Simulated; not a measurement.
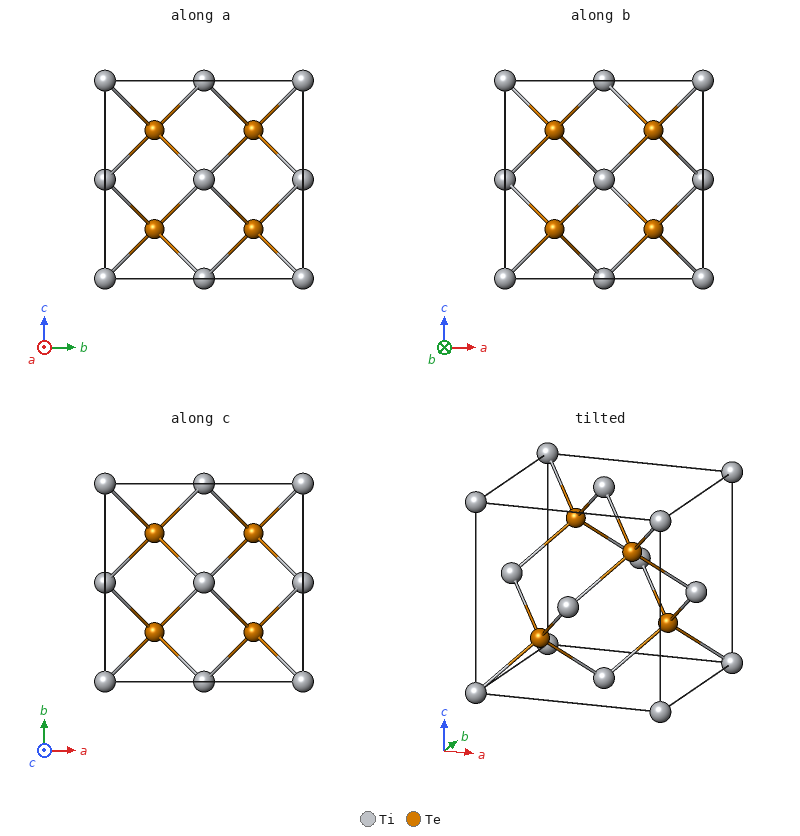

An orthographic ball-and-stick view of the structure, along the a axis, along the b axis, along the c axis and slightly off an axis. The frame is the conventional unit cell; atoms at its boundary are shown with their periodic copies.

Lattice parameters: a = 6.402 Å, b = 6.402 Å, c = 6.402 Å, α = 90.00°, β = 90.00°, γ = 90.00°.

Question: Write the structure as a table of Wyckoff sites.

Answer: Space group F-43m (No. 216).
```csv
atom,site,x,y,z
Ti,4a,0.0000,0.0000,0.0000
Te,4c,0.2500,0.7500,0.7500
```

The structure is a generated cell, made by putting these elements into a known structure type (the compound may or may not exist in this form); no relaxation was done. It went into a calculation with the program.

At this level of theory the cell isn't at rest (compressed, at 9 GPa), so its distances can differ from those at equilibrium, the more so the softer the solid.

Run time: the run behind this (4 atoms in its input) took 56 s of wall time on one thread (processor not recorded). The program was a development build.
